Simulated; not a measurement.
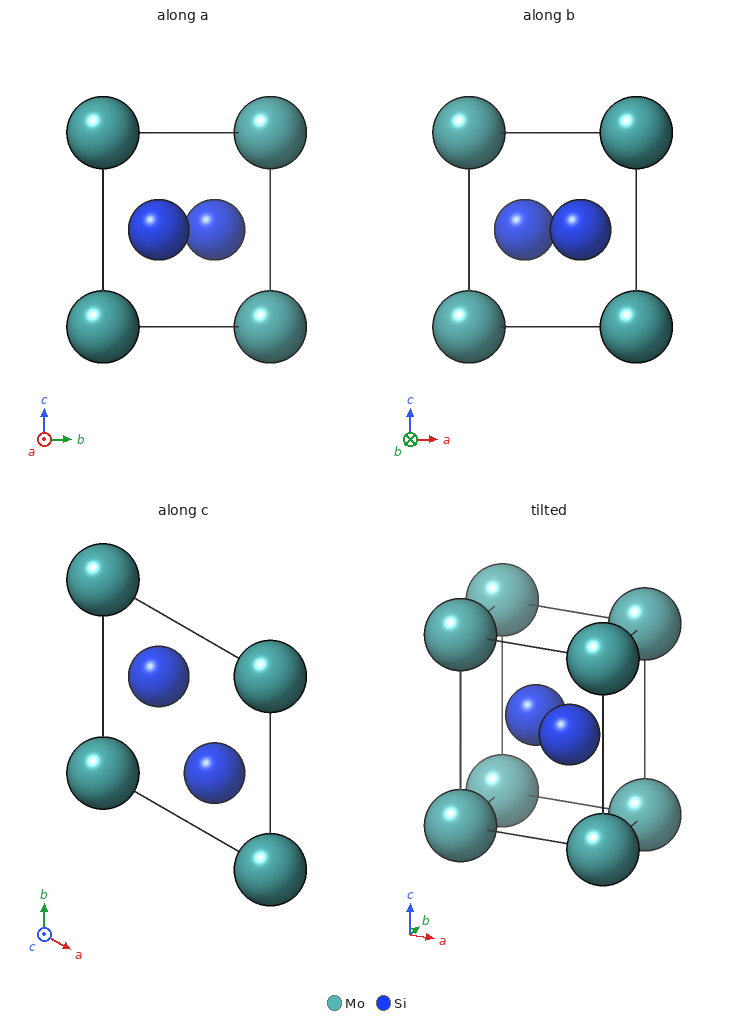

A spheres-only rendering, viewed along the a axis, along the b axis, along the c axis and slightly off an axis. Thin lines show the conventional unit cell, with boundary atoms drawn in all their periodic places.

Lattice parameters: a = 3.623 Å, b = 3.623 Å, c = 3.642 Å, α = 90.00°, β = 90.00°, γ = 120.00°.

> Set out the cell and atoms as a table of Wyckoff sites.

Space group P6/mmm (No. 191).
```json
{"atom": "Mo", "site": "1a", "x": "0.0000", "y": "0.0000", "z": "0.0000"}
{"atom": "Si", "site": "2d", "x": "0.3333", "y": "0.6667", "z": "0.5000"}
```

Note that this is a generated cell, made by putting these elements into a known structure type (the compound may or may not exist in this form), and that it hasn't been relaxed. The program was used for an electronic-structure calculation on it.

At this level of theory the cell isn't at rest (compressed, at 23 GPa), so its distances can differ from those at equilibrium, the more so the softer the solid.

The run behind this (3 atoms in its input) took 59 s (wall time) on one thread (processor not recorded). The program was a development build.
